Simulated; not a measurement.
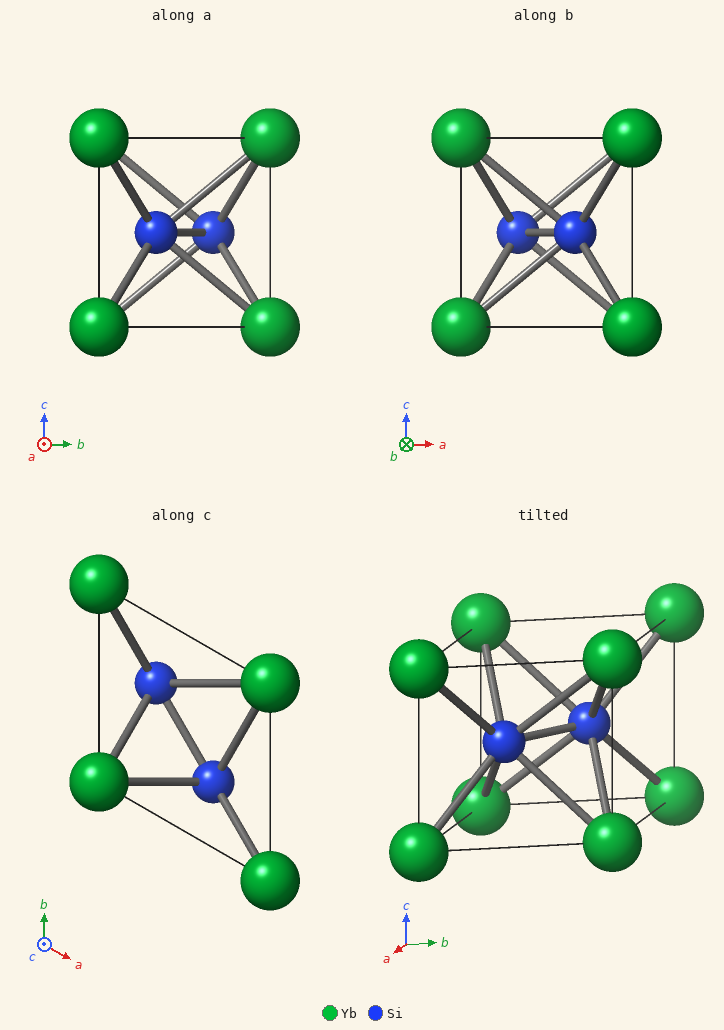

Ball-and-stick representation of a periodic structure, projected along the a axis, along the b axis, along the c axis and slightly off an axis. The lines enclose the conventional unit cell; boundary atoms appear with their images.

Lattice parameters: a = 3.9930 Å, b = 3.9930 Å, c = 3.8173 Å, α = 90.000°, β = 90.000°, γ = 120.000°.

Write down what is shown as a CIF with its space group and independent sites.

```cif
data_structure
_symmetry_space_group_name_H-M 'P 6/m m m'
_symmetry_Int_Tables_number 191
_cell_length_a 3.9930
_cell_length_b 3.9930
_cell_length_c 3.8173
_cell_angle_alpha 90.000
_cell_angle_beta 90.000
_cell_angle_gamma 120.000
_cell_volume 52.71
loop_
_atom_site_label
_atom_site_type_symbol
_atom_site_symmetry_multiplicity
_atom_site_Wyckoff_symbol
_atom_site_fract_x
_atom_site_fract_y
_atom_site_fract_z
_atom_site_occupancy
Yb1 Yb 1 a 0.0000 0.0000 0.0000 1
Si1 Si 2 d 0.3333 0.6667 0.5000 1
```

The structure comes from a structure type known for this compound. It was relaxed at fixed volume with DFT PBE, scalar-relativistic, plane waves, PAW.

At this level of theory the run's own cell isn't at rest (compressed, at 4 GPa), so its distances can differ from those at equilibrium, the more so the softer the solid.

Time and hardware: the PBE fixed-volume relaxation behind this (3 atoms in its input) needed 8.7 s on 2 threads of Arm Neoverse V2, with a peak memory of 0.32 GiB. Launch command: `dft run input.yaml --threads 2 --pin off --max-ram 2662MiB --backend cpu --events-out ev --progress --plain --runs-dir out`. The host was shared, so the time is rough. The program was a development build.
